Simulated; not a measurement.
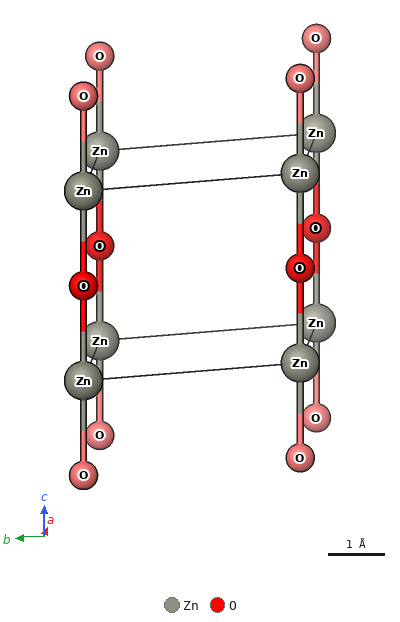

*The input geometry (ball-and-stick view of the cell of the calculation, seen at an oblique angle; neighbours outside the cell are drawn fainter).*

**Run report: ZnO, geometry relaxation (part 1 of 3)**

ZnO (P6/mmm, 2 atoms in the cell), computed with DFT PBE, scalar-relativistic, plane waves, PAW, no spin polarisation.

The structure was made by a generator, so it may or may not be a known phase.

The program's output:
```
Engine: dft, x86_64-unknown-linux-gnu
Pseudopotentials: kind: paw
Pseudopotential: Zn, paw, valence charge 12, recommended cutoff 420 eV (normal), Zn.paw
Pseudopotential: O, paw, valence charge 6, recommended cutoff 420 eV (normal), O.paw
Functional definition: PBE
  parameter kappa = 0.804
  parameter beta = 0.06672455060314922
  exchange = pbe_x(kappa = kappa, mu = beta*pi^2/3)
  correlation = pbe_c(beta = beta)
Crystal: 2 atoms, lattice volume = 56.317 Å³
Basis set: ecut = 420 eV, 1109 PW (Γ), exchange–correlation on 60×60×48 points (8 copies of the dense FFT grid, shifted against one another)
Bands: 13, of which v1, the nominal top of the filled ones, is band 9 counted from 1 (8 counted from 0)
Symmetry: 24 space group operations
Space group: P6/mmm (ITA 191), of the structure as read, at distance tolerance 3.8e-5 Å
k-points: 35 of 288
Non-local potential: Zn, projectors of the file, l = 0: 2, l = 1: 2, l = 2: 3, l = 3: 1
Non-local potential: O, projectors of the file, l = 0: 2, l = 1: 2, l = 2: 1
PAW form: soft (Blöchl's): semilocal exchange-correlation on the pseudo side does not see the compensation charge
PAW one-centre angular grid: Zn, 590 points (default); XC on 64 Gauss nodes
PAW one-centre angular grid: O, 110 points (default); XC on 64 Gauss nodes
Initial density: superposition of atomic densities (neutral atoms: chi_scale 0, normalization atom), corrected by the library's trained network
Initial wavefunctions: pseudopotential atomic-orbital guess
Functional: x = pbe(κ = 0.804, μ = 0.2195149727645171), c = pbe(β = 0.06672455060314922)
SCF iter   1: F=—  HF=-3885.443927 eV  |F-HF|=—  |Δ(HF+E_count)|=         —  Δρ=5.80e-3  dr2=1.46e-2  ethr=1.77e-3  ⟨swp⟩=6.0  Hψ=2586  notcnv=0
preconditioner: auto → none  [insulator: Δε(μ)=1.497 eV  Ē_g=12.748 eV  σ=0.020 eV  W_gap=1.00  n_scr=8 (ndim 8)  ℏωp=21.0 eV  f_vac=0.419  D(μ)=0.00/eV (n_scr^D=0)  ε∞_Penn≈3.7]
SCF iter   2: F=—  HF=-3885.444428 eV  |F-HF|=—  |Δ(HF+E_count)|=   5.02e-4  Δρ=5.29e-3  dr2=1.04e-2  ethr=8.10e-5  ⟨swp⟩=2.3  Hψ=1146  notcnv=0
SCF iter   3: F=—  HF=-3885.442419 eV  |F-HF|=—  |Δ(HF+E_count)|=   2.01e-3  Δρ=1.69e-3  dr2=6.78e-4  ethr=5.80e-5  ⟨swp⟩=2.3  Hψ=823  notcnv=0
SCF iter   4: F=—  HF=-3885.442842 eV  |F-HF|=—  |Δ(HF+E_count)|=   4.23e-4  Δρ=2.45e-4  dr2=1.04e-5  ethr=3.77e-6  ⟨swp⟩=2.3  Hψ=770  notcnv=0
SCF iter   5: F=—  HF=-3885.443364 eV  |F-HF|=—  |Δ(HF+E_count)|=   5.21e-4  Δρ=4.82e-5  dr2=5.71e-7  ethr=5.79e-8  ⟨swp⟩=2.0  Hψ=899  notcnv=0
SCF iter   6: F=—  HF=-3885.443366 eV  |F-HF|=—  |Δ(HF+E_count)|=   1.70e-6  Δρ=3.42e-5  dr2=3.07e-7  ethr=5.56e-10  ⟨swp⟩=10.0  Hψ=3366  notcnv=0
SCF iter   7: F=-3885.443365 eV  HF=-3885.443365 eV  |F-HF|=3.11e-9  |Δ(HF+E_count)|=   1.58e-7  Δρ=8.04e-6  dr2=1.84e-8  ethr=5.56e-10  ⟨swp⟩=5.5  Hψ=2555  notcnv=0
SCF 1 converged in 7 iterations: F = -3885.443365 eV  dr2 = 1.84e-8
  greatest PAW one-centre occupation: 0.991 electrons in one spin orbital (limit 2), on the Zn atom at site 0 (counted from 0), in its partial waves of l = 2
relax step   1: F+E_penalty+E_count = -3885.44336545 eV  Δ(F+E_penalty+E_count) = +0.000e0 eV  max|allowed force component| = 1.643e-32 eV/Å  Δτ_max = 0.0000 Å  P = +0.194 GPa  Ω = 56.317 Å³  (7 SCF iters, dr2 threshold 1.00e-7 eV, accepted)
Crystal: 2 atoms, lattice volume = 57.079 Å³
Initial density: handed on by an earlier stage of this run
Initial wavefunctions: those handed on with the density
iter 1 solved again at ethr=7.98e-7 eV; its pass at ethr=3.10e-3 eV (dr2=1.44e-4 eV) is discarded
SCF iter   1: F=—  HF=-3885.442704 eV  |F-HF|=—  |Δ(HF+E_count)|=         —  Δρ=5.78e-4  dr2=1.60e-4  ethr=7.98e-7  ⟨swp⟩=2.8  Hψ=3492  notcnv=0
preconditioner: auto → none  [insulator: Δε(μ)=1.410 eV  Ē_g=12.683 eV  σ=0.020 eV  W_gap=1.00  n_scr=8 (ndim 8)  ℏωp=20.9 eV  f_vac=0.433  D(μ)=0.00/eV (n_scr^D=0)  ε∞_Penn≈3.7]
SCF iter   2: F=—  HF=-3885.443183 eV  |F-HF|=—  |Δ(HF+E_count)|=   4.79e-4  Δρ=3.55e-4  dr2=4.71e-5  ethr=7.98e-7  ⟨swp⟩=2.0  Hψ=805  notcnv=0
SCF iter   3: F=—  HF=-3885.443174 eV  |F-HF|=—  |Δ(HF+E_count)|=   9.11e-6  Δρ=1.73e-4  dr2=1.31e-5  ethr=2.62e-7  ⟨swp⟩=2.0  Hψ=741  notcnv=0
SCF iter   4: F=—  HF=-3885.443176 eV  |F-HF|=—  |Δ(HF+E_count)|=   2.01e-6  Δρ=6.53e-5  dr2=2.53e-6  ethr=7.25e-8  ⟨swp⟩=2.3  Hψ=636  notcnv=0
SCF iter   5: F=-3885.443177 eV  HF=-3885.443176 eV  |F-HF|=9.66e-8  |Δ(HF+E_count)|=   9.60e-8  Δρ=1.97e-5  dr2=1.08e-7  ethr=1.10e-9  ⟨swp⟩=6.1  Hψ=2868  notcnv=0
SCF 2 converged in 5 iterations: F = -3885.443177 eV  dr2 = 1.08e-7
[... from here on the iterations of each SCF are left out, up to the last one ...]
relax step   2: F+E_penalty+E_count = -3885.44317650 eV  Δ(F+E_penalty+E_count) = +1.889e-4 eV  max|allowed force component| = 4.930e-32 eV/Å  Δτ_max = 0.0000 Å  P = +0.146 GPa  Ω = 57.079 Å³  energy of the carried Pulay correction = -1.357e-3 eV  (5 SCF iters, dr2 threshold 1.98e-7 eV, accepted)
Crystal: 2 atoms, lattice volume = 59.423 Å³
Basis set: ecut = 420 eV, 1169 PW (Γ), exchange–correlation on 60×60×48 points (8 copies of the dense FFT grid, shifted against one another)
preconditioner: auto → none  [insulator: Δε(μ)=1.492 eV  Ē_g=12.584 eV  σ=0.020 eV  W_gap=1.00  n_scr=8 (ndim 8)  ℏωp=20.4 eV  f_vac=0.449  D(μ)=0.00/eV (n_scr^D=0)  ε∞_Penn≈3.6]
SCF 3 converged in 6 iterations: F = -3885.440467 eV  dr2 = 4.31e-8
relax step   3: F+E_penalty+E_count = -3885.44046659 eV  Δ(F+E_penalty+E_count) = +2.710e-3 eV  max|allowed force component| = 1.067e-29 eV/Å  Δτ_max = 0.0000 Å  P = -0.024 GPa  Ω = 59.423 Å³  energy of the carried Pulay correction = -5.433e-3 eV  (6 SCF iters, dr2 threshold 1.10e-7 eV, accepted)
Crystal: 2 atoms, lattice volume = 59.122 Å³
preconditioner: auto → none  [insulator: Δε(μ)=1.469 eV  Ē_g=12.623 eV  σ=0.020 eV  W_gap=1.00  n_scr=8 (ndim 8)  ℏωp=20.5 eV  f_vac=0.441  D(μ)=0.00/eV (n_scr^D=0)  ε∞_Penn≈3.6]
SCF 4 converged in 8 iterations: F = -3885.441006 eV  dr2 = 3.54e-13
relax step   4: F+E_penalty+E_count = -3885.44100585 eV  Δ(F+E_penalty+E_count) = -5.393e-4 eV  max|allowed force component| = 2.054e-32 eV/Å  Δτ_max = 0.0000 Å  P = +0.001 GPa  Ω = 59.122 Å³  energy of the carried Pulay correction = -4.919e-3 eV  (8 SCF iters, accepted)
Initial wavefunctions: pseudopotential atomic-orbital guess (no wavefunctions were taken with the density)
preconditioner: auto → none  [insulator: Δε(μ)=1.459 eV  Ē_g=12.608 eV  σ=0.020 eV  W_gap=1.00  n_scr=8 (ndim 8)  ℏωp=20.5 eV  f_vac=0.441  D(μ)=0.00/eV (n_scr^D=0)  ε∞_Penn≈3.6]
SCF 5 converged in 8 iterations: F = -3885.447593 eV  dr2 = 1.66e-11
relax step   5: F+E_penalty+E_count = -3885.44759311 eV  Δ(F+E_penalty+E_count) = -6.587e-3 eV  max|allowed force component| = 2.465e-32 eV/Å  Δτ_max = 0.0000 Å  P = +0.160 GPa  Ω = 59.122 Å³  stress off target by 2.07e-1 GPa  SCF on the basis re-selected at this cell (its energy is not comparable with the rows above)  (8 SCF iters)
basis re-selected at this cell: Δ(F+E_penalty+E_count) = -6.587e-3 eV, ΔP = +0.159 GPa vs the last step (what re-selecting the basis moved, of the pressure what is left beyond the Pulay correction that the steps carried, after the strain that the cell walked since its last selection, with what the two solves' SCF thresholds leave and, on support functions, any second-order correction that the steps lacked; it is no measure of the basis error at this ecutwfc). This SCF's stress stands 2.07e-1 GPa from its target on what of the cell is left free (relax.cell.stress_tol is 5.00e-2 GPa) and its largest allowed force component is 2.47e-32 eV/Å (relax.f_tol is 1.00e-2 eV/Å): not within both, so this SCF does not close the relaxation
Crystal: 2 atoms, lattice volume = 61.003 Å³
Basis set: ecut = 420 eV, 1217 PW (Γ), exchange–correlation on 60×60×48 points (8 copies of the dense FFT grid, shifted against one another)
preconditioner: auto → none  [insulator: Δε(μ)=1.535 eV  Ē_g=12.538 eV  σ=0.020 eV  W_gap=1.00  n_scr=8 (ndim 8)  ℏωp=20.2 eV  f_vac=0.456  D(μ)=0.00/eV (n_scr^D=0)  ε∞_Penn≈3.6]
SCF 6 converged in 6 iterations: F = -3885.445988 eV  dr2 = 2.26e-8
relax step   6: F+E_penalty+E_count = -3885.44598802 eV  Δ(F+E_penalty+E_count) = +1.605e-3 eV  max|allowed force component| = 1.849e-32 eV/Å  Δτ_max = 0.0000 Å  P = +0.093 GPa  Ω = 61.003 Å³  energy of the carried Pulay correction = -3.442e-3 eV  (6 SCF iters, dr2 threshold 1.07e-7 eV, accepted)
Crystal: 2 atoms, lattice volume = 63.020 Å³
Basis set: ecut = 420 eV, 1229 PW (Γ), exchange–correlation on 60×60×48 points (8 copies of the dense FFT grid, shifted against one another)
preconditioner: auto → none  [insulator: Δε(μ)=1.587 eV  Ē_g=12.472 eV  σ=0.020 eV  W_gap=1.00  n_scr=8 (ndim 8)  ℏωp=19.8 eV  f_vac=0.470  D(μ)=0.00/eV (n_scr^D=0)  ε∞_Penn≈3.5]
SCF 7 converged in 6 iterations: F = -3885.442225 eV  dr2 = 2.62e-8
relax step   7: F+E_penalty+E_count = -3885.44222496 eV  Δ(F+E_penalty+E_count) = +3.763e-3 eV  max|allowed force component| = 3.159e-32 eV/Å  Δτ_max = 0.0000 Å  P = -0.005 GPa  Ω = 63.020 Å³  energy of the carried Pulay correction = -7.734e-3 eV  (6 SCF iters, dr2 threshold 2.71e-8 eV, accepted)
Crystal: 2 atoms, lattice volume = 62.633 Å³
preconditioner: auto → none  [insulator: Δε(μ)=1.568 eV  Ē_g=12.511 eV  σ=0.020 eV  W_gap=1.00  n_scr=8 (ndim 8)  ℏωp=19.9 eV  f_vac=0.462  D(μ)=0.00/eV (n_scr^D=0)  ε∞_Penn≈3.5]
SCF 8 converged in 8 iterations: F = -3885.443128 eV  dr2 = 3.63e-13
relax step   8: F+E_penalty+E_count = -3885.44312755 eV  Δ(F+E_penalty+E_count) = -9.026e-4 eV  max|allowed force component| = 3.480e-29 eV/Å  Δτ_max = 0.0000 Å  P = +0.009 GPa  Ω = 62.633 Å³  energy of the carried Pulay correction = -6.857e-3 eV  (8 SCF iters, accepted)
Basis set: ecut = 420 eV, 1229 PW (Γ), exchange–correlation on 64×64×48 points (8 copies of the dense FFT grid, shifted against one another)
preconditioner: auto → none  [insulator: Δε(μ)=1.544 eV  Ē_g=12.481 eV  σ=0.020 eV  W_gap=1.00  n_scr=8 (ndim 8)  ℏωp=19.9 eV  f_vac=0.464  D(μ)=0.00/eV (n_scr^D=0)  ε∞_Penn≈3.5]
SCF 9 converged in 8 iterations: F = -3885.451237 eV  dr2 = 8.04e-12
relax step   9: F+E_penalty+E_count = -3885.45123719 eV  Δ(F+E_penalty+E_count) = -8.110e-3 eV  max|allowed force component| = 3.466e-29 eV/Å  Δτ_max = 0.0000 Å  P = +0.094 GPa  Ω = 62.633 Å³  stress off target by 1.39e-1 GPa  SCF on the basis re-selected at this cell (its energy is not comparable with the rows above)  (8 SCF iters)
basis re-selected at this cell: Δ(F+E_penalty+E_count) = -8.110e-3 eV, ΔP = +0.085 GPa vs the last step (what re-selecting the basis moved, of the pressure what is left beyond the Pulay correction that the steps carried, after the strain that the cell walked since its last selection, with what the two solves' SCF thresholds leave and, on support functions, any second-order correction that the steps lacked; it is no measure of the basis error at this ecutwfc). The dense FFT grid was sized anew with the basis: this SCF ran on 32×32×24 points, the steps before it on 30×30×24, so part of this shift can come from that change (see relax.cell in the input reference). This SCF's stress stands 1.39e-1 GPa from its target on what of the cell is left free (relax.cell.stress_tol is 5.00e-2 GPa) and its largest allowed force component is 3.47e-29 eV/Å (relax.f_tol is 1.00e-2 eV/Å): not within both, so this SCF does not close the relaxation
Crystal: 2 atoms, lattice volume = 64.632 Å³
Basis set: ecut = 420 eV, 1277 PW (Γ), exchange–correlation on 64×64×48 points (8 copies of the dense FFT grid, shifted against one another)
preconditioner: auto → none  [insulator: Δε(μ)=1.629 eV  Ē_g=12.425 eV  σ=0.020 eV  W_gap=1.00  n_scr=8 (ndim 8)  ℏωp=19.6 eV  f_vac=0.483  D(μ)=0.00/eV (n_scr^D=0)  ε∞_Penn≈3.5]
SCF 10 converged in 6 iterations: F = -3885.448951 eV  dr2 = 2.52e-8
relax step  10: F+E_penalty+E_count = -3885.44895132 eV  Δ(F+E_penalty+E_count) = +2.286e-3 eV  max|allowed force component| = 5.136e-33 eV/Å  Δτ_max = 0.0000 Å  P = +0.063 GPa  Ω = 64.632 Å³  energy of the carried Pulay correction = -3.587e-3 eV  (6 SCF iters, dr2 threshold 4.82e-8 eV, accepted)
Crystal: 2 atoms, lattice volume = 66.672 Å³
preconditioner: auto → none  [insulator: Δε(μ)=1.675 eV  Ē_g=12.367 eV  σ=0.020 eV  W_gap=1.00  n_scr=8 (ndim 8)  ℏωp=19.3 eV  f_vac=0.494  D(μ)=0.00/eV (n_scr^D=0)  ε∞_Penn≈3.4]
SCF 11 converged in 7 iterations: F = -3885.444788 eV  dr2 = 5.70e-10
relax step  11: F+E_penalty+E_count = -3885.44478771 eV  Δ(F+E_penalty+E_count) = +4.164e-3 eV  max|allowed force component| = 6.985e-32 eV/Å  Δτ_max = 0.0000 Å  P = +0.009 GPa  Ω = 66.672 Å³  energy of the carried Pulay correction = -8.111e-3 eV  (7 SCF iters, dr2 threshold 1.16e-8 eV, accepted)
Crystal: 2 atoms, lattice volume = 66.323 Å³
preconditioner: auto → none  [insulator: Δε(μ)=1.661 eV  Ē_g=12.404 eV  σ=0.020 eV  W_gap=1.00  n_scr=8 (ndim 8)  ℏωp=19.3 eV  f_vac=0.491  D(μ)=0.00/eV (n_scr^D=0)  ε∞_Penn≈3.4]
SCF 12 converged in 6 iterations: F = -3885.445649 eV  dr2 = 1.65e-9
relax step  12: F+E_penalty+E_count = -3885.44564885 eV  Δ(F+E_penalty+E_count) = -8.611e-4 eV  max|allowed force component| = 1.335e-32 eV/Å  Δτ_max = 0.0000 Å  P = +0.010 GPa  Ω = 66.323 Å³  energy of the carried Pulay correction = -7.265e-3 eV  (6 SCF iters, dr2 threshold 7.54e-9 eV, accepted)
preconditioner: auto → none  [insulator: Δε(μ)=1.620 eV  Ē_g=12.356 eV  σ=0.020 eV  W_gap=1.00  n_scr=8 (ndim 8)  ℏωp=19.3 eV  f_vac=0.491  D(μ)=0.00/eV (n_scr^D=0)  ε∞_Penn≈3.5]
the search or the solves at the SCF's close seem to have found levels that the self-consistency loop had missed (the run counts 1). By its estimate they hold under 1e-12 electrons; where the run keeps them, the occupations were computed again with them
SCF 13 converged in 8 iterations: F = -3885.453883 eV  dr2 = 8.63e-12
relax step  13: F+E_penalty+E_count = -3885.45388349 eV  Δ(F+E_penalty+E_count) = -8.235e-3 eV  max|allowed force component| = 6.163e-33 eV/Å  Δτ_max = 0.0000 Å  P = +0.051 GPa  Ω = 66.323 Å³  stress off target by 9.13e-2 GPa  SCF on the basis re-selected at this cell (its energy is not comparable with the rows above)  (8 SCF iters)
basis re-selected at this cell: Δ(F+E_penalty+E_count) = -8.235e-3 eV, ΔP = +0.041 GPa vs the last step (what re-selecting the basis moved, of the pressure what is left beyond the Pulay correction that the steps carried, after the strain that the cell walked since its last selection, with what the two solves' SCF thresholds leave and, on support functions, any second-order correction that the steps lacked; it is no measure of the basis error at this ecutwfc). This SCF's stress stands 9.13e-2 GPa from its target on what of the cell is left free (relax.cell.stress_tol is 5.00e-2 GPa) and its largest allowed force component is 6.16e-33 eV/Å (relax.f_tol is 1.00e-2 eV/Å): not within both, so this SCF does not close the relaxation
Crystal: 2 atoms, lattice volume = 68.389 Å³
Basis set: ecut = 420 eV, 1289 PW (Γ), exchange–correlation on 64×64×48 points (8 copies of the dense FFT grid, shifted against one another)
preconditioner: auto → none  [insulator: Δε(μ)=1.715 eV  Ē_g=12.323 eV  σ=0.020 eV  W_gap=1.00  n_scr=8 (ndim 8)  ℏωp=19.1 eV  f_vac=0.503  D(μ)=0.00/eV (n_scr^D=0)  ε∞_Penn≈3.4]
SCF 14 converged in 7 iterations: F = -3885.451189 eV  dr2 = 7.11e-10
relax step  14: F+E_penalty+E_count = -3885.45118870 eV  Δ(F+E_penalty+E_count) = +2.695e-3 eV  max|allowed force component| = 4.109e-33 eV/Å  Δτ_max = 0.0000 Å  P = +0.037 GPa  Ω = 68.389 Å³  energy of the carried Pulay correction = -3.500e-3 eV  (7 SCF iters, dr2 threshold 2.08e-8 eV, accepted)
Crystal: 2 atoms, lattice volume = 69.541 Å³
Basis set: ecut = 420 eV, 1307 PW (Γ), exchange–correlation on 64×64×48 points (8 copies of the dense FFT grid, shifted against one another)
preconditioner: auto → none  [insulator: Δε(μ)=1.737 eV  Ē_g=12.305 eV  σ=0.020 eV  W_gap=1.00  n_scr=8 (ndim 8)  ℏωp=18.9 eV  f_vac=0.506  D(μ)=0.00/eV (n_scr^D=0)  ε∞_Penn≈3.4]
SCF 15 converged in 8 iterations: F = -3885.449007 eV  dr2 = 8.17e-13
relax step  15: F+E_penalty+E_count = -3885.44900660 eV  Δ(F+E_penalty+E_count) = +2.182e-3 eV  max|allowed force component| = 1.541e-32 eV/Å  Δτ_max = 0.0000 Å  P = +0.012 GPa  Ω = 69.541 Å³  energy of the carried Pulay correction = -5.779e-3 eV  (8 SCF iters, accepted)
Basis set: ecut = 420 eV, 1307 PW (Γ), exchange–correlation on 72×72×48 points (8 copies of the dense FFT grid, shifted against one another)
preconditioner: auto → none  [insulator: Δε(μ)=1.704 eV  Ē_g=12.287 eV  σ=0.020 eV  W_gap=1.00  n_scr=8 (ndim 8)  ℏωp=18.9 eV  f_vac=0.503  D(μ)=0.00/eV (n_scr^D=0)  ε∞_Penn≈3.4]
the search or the solves at the SCF's close seem to have found levels that the self-consistency loop had missed (the run counts 1). By its estimate they hold under 1e-12 electrons; where the run keeps them, the occupations were computed again with them
SCF 16 converged in 8 iterations: F = -3885.455414 eV  dr2 = 2.67e-12
relax step  16: F+E_penalty+E_count = -3885.45541382 eV  Δ(F+E_penalty+E_count) = -6.407e-3 eV  max|allowed force component| = 8.217e-33 eV/Å  Δτ_max = 0.0000 Å  P = +0.043 GPa  Ω = 69.541 Å³  stress off target by 6.17e-2 GPa  SCF on the basis re-selected at this cell (its energy is not comparable with the rows above)  (8 SCF iters)
basis re-selected at this cell: Δ(F+E_penalty+E_count) = -6.407e-3 eV, ΔP = +0.031 GPa vs the last step (what re-selecting the basis moved, of the pressure what is left beyond the Pulay correction that the steps carried, after the strain that the cell walked since its last selection, with what the two solves' SCF thresholds leave and, on support functions, any second-order correction that the steps lacked; it is no measure of the basis error at this ecutwfc). The dense FFT grid was sized anew with the basis: this SCF ran on 36×36×24 points, the steps before it on 32×32×24, so part of this shift can come from that change (see relax.cell in the input reference). This SCF's stress stands 6.17e-2 GPa from its target on what of the cell is left free (relax.cell.stress_tol is 5.00e-2 GPa) and its largest allowed force component is 8.22e-33 eV/Å (relax.f_tol is 1.00e-2 eV/Å): not within both, so this SCF does not close the relaxation
Crystal: 2 atoms, lattice volume = 70.390 Å³
Basis set: ecut = 420 eV, 1349 PW (Γ), exchange–correlation on 72×72×48 points (8 copies of the dense FFT grid, shifted against one another)
preconditioner: auto → none  [insulator: Δε(μ)=1.753 eV  Ē_g=12.288 eV  σ=0.020 eV  W_gap=1.00  n_scr=8 (ndim 8)  ℏωp=18.8 eV  f_vac=0.509  D(μ)=0.00/eV (n_scr^D=0)  ε∞_Penn≈3.3]
SCF 17 converged in 6 iterations: F = -3885.454407 eV  dr2 = 4.60e-9
relax step  17: F+E_penalty+E_count = -3885.45440742 eV  Δ(F+E_penalty+E_count) = +1.006e-3 eV  max|allowed force component| = 4.109e-33 eV/Å  Δτ_max = 0.0000 Å  P = +0.028 GPa  Ω = 70.390 Å³  energy of the carried Pulay correction = -1.282e-3 eV  (6 SCF iters, dr2 threshold 9.52e-9 eV, accepted)
preconditioner: auto → none  [insulator: Δε(μ)=1.744 eV  Ē_g=12.289 eV  σ=0.020 eV  W_gap=1.00  n_scr=8 (ndim 8)  ℏωp=18.8 eV  f_vac=0.508  D(μ)=0.00/eV (n_scr^D=0)  ε∞_Penn≈3.3]
the search or the solves at the SCF's close seem to have found levels that the self-consistency loop had missed (the run counts 1). By its estimate they hold under 1e-12 electrons; where the run keeps them, the occupations were computed again with them
SCF 18 converged in 7 iterations: F = -3885.455741 eV  dr2 = 1.33e-11
```

A run of the PBE cell relaxation behind this (2 atoms in its input) needed 2.8 min (wall time) on one thread of Intel Xeon at 2.5 GHz (Skylake/Cascade Lake), with a peak memory of 0.38 GiB. The command was `dft run input.yaml --threads 1 --pin off --max-ram 2560MiB --backend cpu --events-out ev --progress --plain --runs-dir out`. The host was shared with other jobs. The program was a development build.
